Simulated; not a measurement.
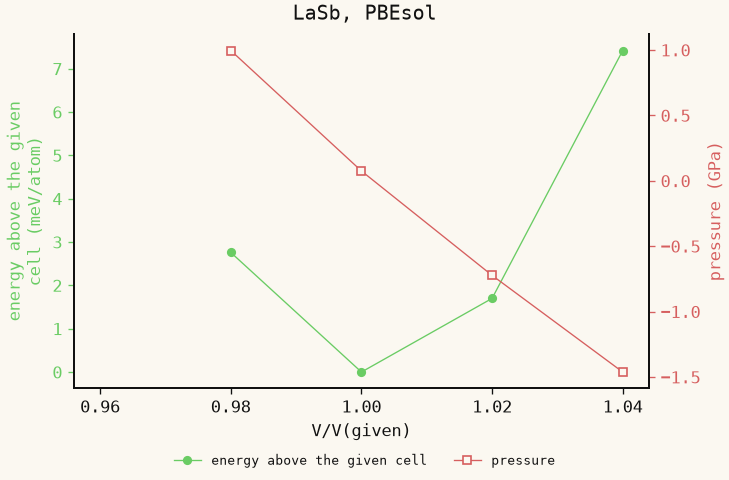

Plotted: energy above the given cell and pressure against V/V(given) for LaSb, space group P6_3/mmc (No. 194) (cell built by us, not taken from a database).

Cell as given: a = 5.477 Å, b = 5.477 Å, c = 6.400 Å, α = 90.00°, β = 90.00°, γ = 120.00°; 4 atoms.

Calculation: plane-wave density functional theory, PAW datasets, Gaussian smearing 0.05 eV: equation of state, the given cell scaled in volume with shape and atoms relaxed at each volume (as far as symmetry leaves them free); third-order Birch-Murnaghan fit. Level: PBEsol, no spin polarisation.

```
     setting     value
     PAW set    soft_2
 wave cutoff    420 eV
      k mesh     8×8×4
symmetry use  detected
```

V(given) is 41.57 Å³/atom.

The point at V/V(given) 0.96 is left out of the plot. What does the calculation give there?

```csv
V/V(given),energy above the given cell (meV/atom),pressure (GPa)
0.96,10.44,1.981
```

Wall-clock times with 4 atoms in the input, where recorded: PBEsol fixed-volume relaxation (4 runs), 5.1 to 9.9 s each; PBEsol single point, 12 s. They ran on 4 threads (processor not recorded). Each time covers all that its run computed. The program was a development build.
